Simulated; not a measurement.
Cu: phonon calculation

- system: Cu (1 atom in the cell)
- method: DFT PBE, scalar-relativistic, plane waves, PAW

The structure was made by a generator, so it may or may not be a known phase.

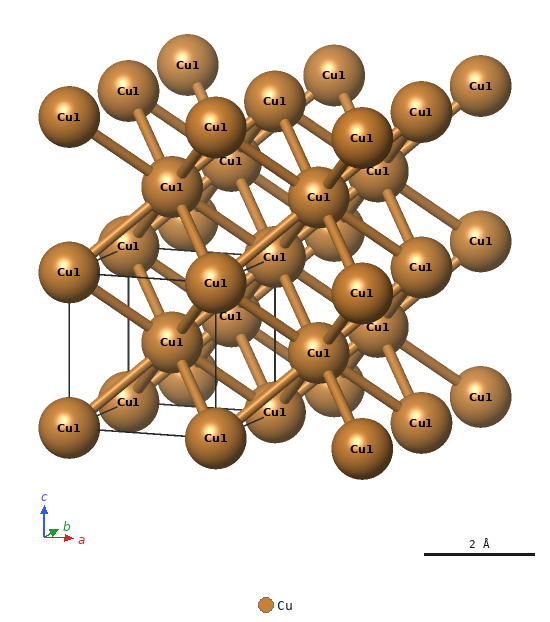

*The structure as given in the input (ball-and-stick view of the cell 2 times as large as that of the calculation, set on its symmetry axes, repeated 2 × 2 × 2, seen slightly off an axis; atoms are numbered from 1 in the order of the input). An atom can appear more than once, as a periodic image.*

Near neighbours in the periodic cell (some may lie outside the picture): Cu has 8 Cu at 2.50 Å.

Input file:
```yaml
crystal:
  lattice:
    - [-1.4427786772, 1.4427786772, 1.4427786772]
    - [1.4427786772, -1.4427786772, 1.4427786772]
    - [1.4427786772, 1.4427786772, -1.4427786772]
  atoms:
    - { symbol: Cu, position: [0.0, 0.0, 0.0] }
basis:
  ecutwfc: 420
kpoints:
  mp_grid: { grid: [28, 28, 28] }
hamiltonian:
  xc: pbe
scf:
  occupations: { method: fermi_dirac, width: 0.15 }
output:
  eigenvalues: true
phonons:
  method: dfpt
  eigenvectors: true
  qmesh: [4, 4, 4]
  temperatures: { t_max: 1000, t_step: 100 }
  qpath:
    path:
      - [[0.0, 0.0, 0.0], [0.5, -0.5, 0.5], [0.0, 0.0, 0.5], [0.0, 0.0, 0.0], [0.25, 0.25, 0.25], [0.5, -0.5, 0.5]]
      - [[0.25, 0.25, 0.25], [0.0, 0.0, 0.5]]
    npoints: 8
```

Machine: 1 thread of Arm Neoverse N1, 54 GiB of memory available, shared host.

Launch command:
```bash
dft run input.yaml --threads 1 --pin off --max-ram 2560MiB --backend cpu --events-out ev --progress --plain --runs-dir out
```

The program's output:
```
Engine: dft, aarch64-unknown-linux-gnu
Pseudopotentials: kind: paw
Pseudopotential: Cu, paw, valence charge 19, recommended cutoff 420 eV (normal), Cu.paw
Functional definition: PBE
  parameter kappa = 0.804
  parameter beta = 0.06672455060314922
  exchange = pbe_x(kappa = kappa, mu = beta*pi^2/3)
  correlation = pbe_c(beta = beta)
Error: memory limit exceeded: the `cold-start seed` phase of `dfpt pair set` needs 3.22 GiB against the run's memory maximum of 2.50 GiB; largest carriers: wavefunctions 2.15 GiB, plane-wave basis 0.77 GiB, unmodelled-tail allowance 0.28 GiB, source scf tables 0.02 GiB, source scf state 0.00 GiB; a later phase of this entry needs more than this one; at the wavevector (0, 0.25, 0.25) of phonons.qmesh, the only one beyond the zone centre that is priced ahead; wavefunction blocks cannot be spilled: a `phonons` calculation is not among those that spill (`scf`, `evaluate`, and `md` and `relax` at a fixed cell)
with nothing else changed it takes a maximum of at least 3.22 GiB, with nothing to spare, and 3.54 GiB leaves up to a tenth: --max-ram 3.54GiB where that set the maximum, else more of the term that did, and with no share typed, where 3.54 GiB is over 0.88 of the host's memory or its container's limit, a share of 0.88 or more that holds the maximum too (--max-ram-frac F), where one does; The budget is ten elevenths of this run's memory maximum, which was set by `override`, `--max-ram`. Only more of that lifts it, as far as the next of its terms, where there is one: `probe`, the memory found free on the host or within its container's limit (plus what this process already holds); `hard-limit-fraction`, `--max-ram-frac`'s share of the host's memory or its container's limit, at most the whole. Or run on fewer --threads (every phase holds memory for each worker), or reduce the deck (k-points, bands, cutoff, basis.xc_grid; a resume cannot: its deck is fixed); --dry-run prints the memory plan (there is none under scf.eigensolver.kind: dense, nor of a phonons: deck that is refused for the q-mesh of its integrals; under relax.cell it leaves out what runs after the relaxation; the manual's page Python interface lists what else it leaves out, under The engine at run.memory_plan())
```

Outcome:

- outcome: refused by the program
- space group (tolerance 0.01 Å): Im-3m (229)

The program refused the input: “memory limit exceeded: the `cold-start seed` phase of `dfpt pair set` needs 3.22 GiB against the run's memory maximum of 2.50 GiB; largest carriers: wavefunctions 2.15 GiB, plane-wave basis 0.77 GiB, unmodelled-tail allowance 0.28 GiB, source scf tables 0.02 GiB, source scf state 0.00 GiB; a later phase of this entry needs more than this one …” Results are sensitive to the k-point mesh.

Timing: the PBE phonon run behind this lasted 92 s of wall time on one thread of Arm Neoverse N1. The machine was shared, and the program was a development build.
